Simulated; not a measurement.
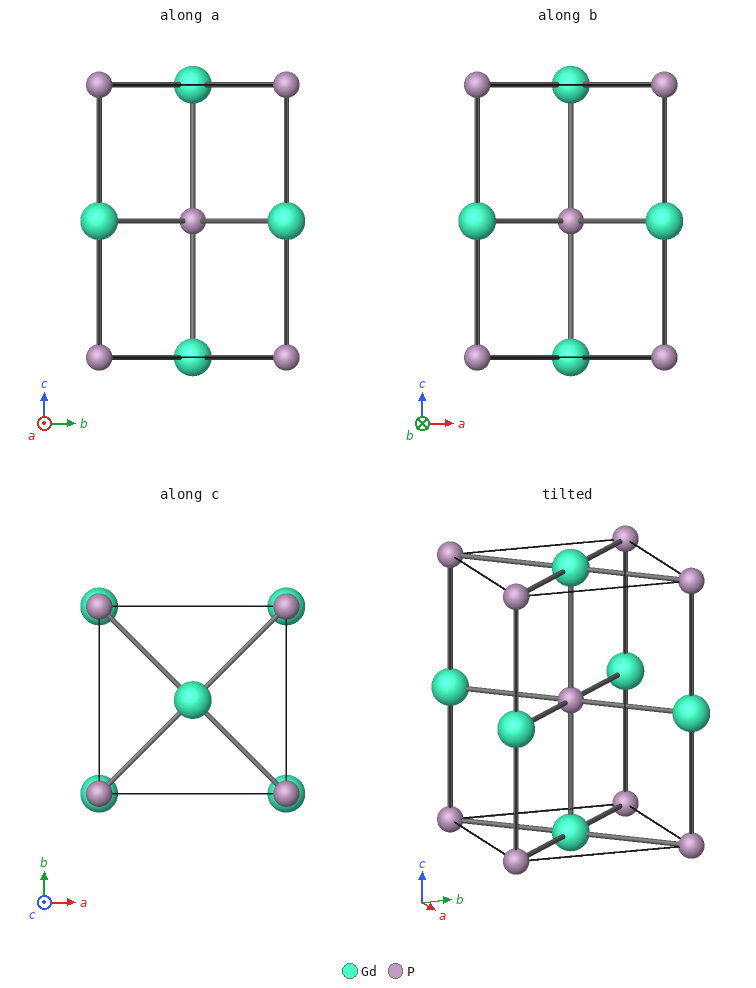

We look at a ball-and-stick model of the crystal along the a axis, along the b axis, along the c axis and slightly off an axis. The frame is the conventional unit cell; atoms at its boundary are shown with their periodic copies.

Lattice parameters: a = 3.998 Å, b = 3.998 Å, c = 5.823 Å, α = 90.00°, β = 90.00°, γ = 90.00°.

Q: Express the structure as a table of Wyckoff sites.

A: Space group I4/mmm (No. 139).
```json
{"atom": "Gd", "site": "2b", "x": "0.5000", "y": "0.5000", "z": "0.0000"}
{"atom": "P", "site": "2a", "x": "0.0000", "y": "0.0000", "z": "0.0000"}
```

Origin of the cell: a structure type filled with these elements by a generator (whether the compound takes this form wasn't checked). The cell was then strained or its atoms displaced on purpose. It went into a calculation with the program.

The PBEsol single point behind this (2 atoms in its input) took 9 s of wall time on 4 threads (processor not recorded). The program was a development build.
